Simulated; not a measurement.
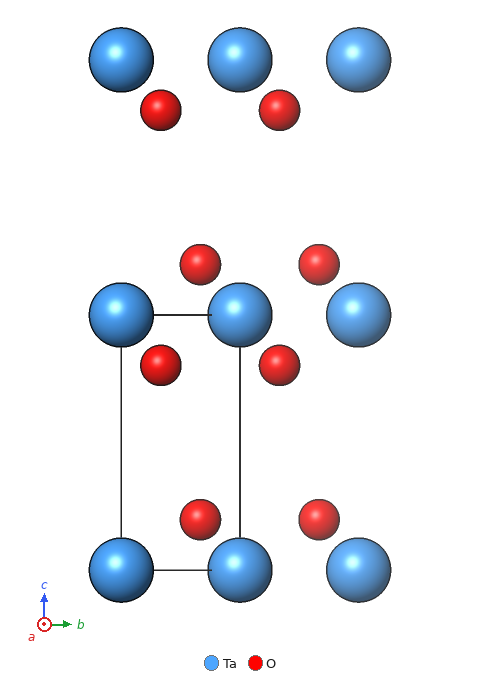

The picture looks along a close-packed row of the hexagonal mesh; c points upwards. Every atom sits on one of the three columns of the mesh; call them A, B, C in the order in which they first turn up. The sequence starts with the first layer at or above the cell's origin.

The compound is TaO2, taken as coordinates from a relaxation with the program, DFT, PBE, PAW with the program's default frozen-core files, scalar-relativistic; the starting structure was generated, so it need not be a known form of this composition.

Question: List the layers of one repeat.

Answer: Ta(A) – O(B) – O(C) (three layers in 5.67 Å).

Question: How are the O layers alone stacked?

Answer: O layers alone: BC, the hexagonal type.

Question: Which positions between or in the O layers do the other atoms fill?

Answer: Ta: one octahedral site (per hexagonal cell). One of the two gaps between O layers is empty, 3.43 Å wide.

Question: What short polytype symbol fits?

Answer: Polytype symbol 1T, the symbol of a layered MX2 polytype (number of slabs in the repeat and lattice).

Heights of the layers:

| layer | atoms (column) | height (Å) | to next (Å) |
| --- | --- | --- | --- |
| 1 | Ta(A) | 0.00 | 1.12 |
| 2 | O(B) | 1.12 | 3.43 |
| 3 | O(C) | 4.55 | 1.12 |

The run behind this (3 atoms in its input) took 2.6 min of wall time on one thread of Intel Xeon Platinum 8488C (Sapphire Rapids). The command was `dft run input.yaml --threads 1 --pin off --max-ram 3072MiB --backend cpu --events-out ev --progress --plain --runs-dir out`. The host was shared with other jobs. The program was a development build.
